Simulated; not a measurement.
BiSb

```
CELL_PARAMETERS angstrom
3.95012 0.00000 0.00000
0.00000 3.95012 0.00000
0.00000 0.00000 3.95012
ATOMIC_POSITIONS crystal
Bi 0.00000 0.00000 0.00000
Sb 0.50000 0.50000 0.50000
```

Space group Pm-3m; built by placing these elements on a known structure type; computed pressure about −3 GPa in this cell.

Computed with DFT, PAW plane waves, r2SCAN.

**Predict the electron localisation function between the atoms.**

Bi–Sb (3.42 Å): the ELF is about 0.35 at the midpoint.

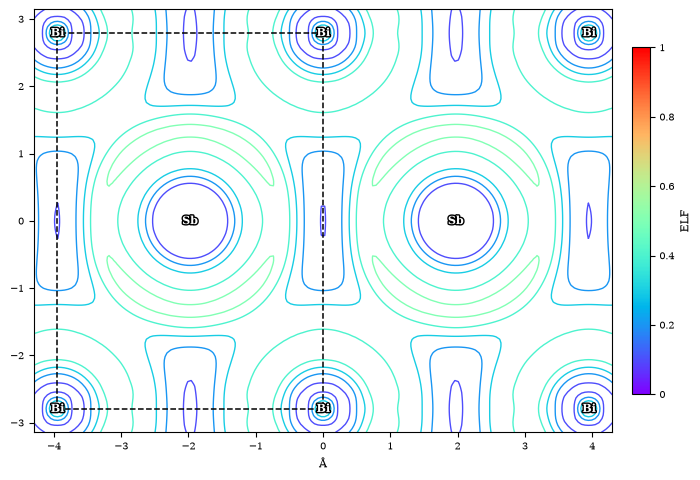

Computed electron localisation function on the (011) plane of the conventional cell. 

In a PAW calculation such maps are meaningful between the atoms, not at the nuclei.

Run time: the run behind this (2 atoms in its input) needed 24 s (wall time) on one thread (processor not recorded). The program was a development build.
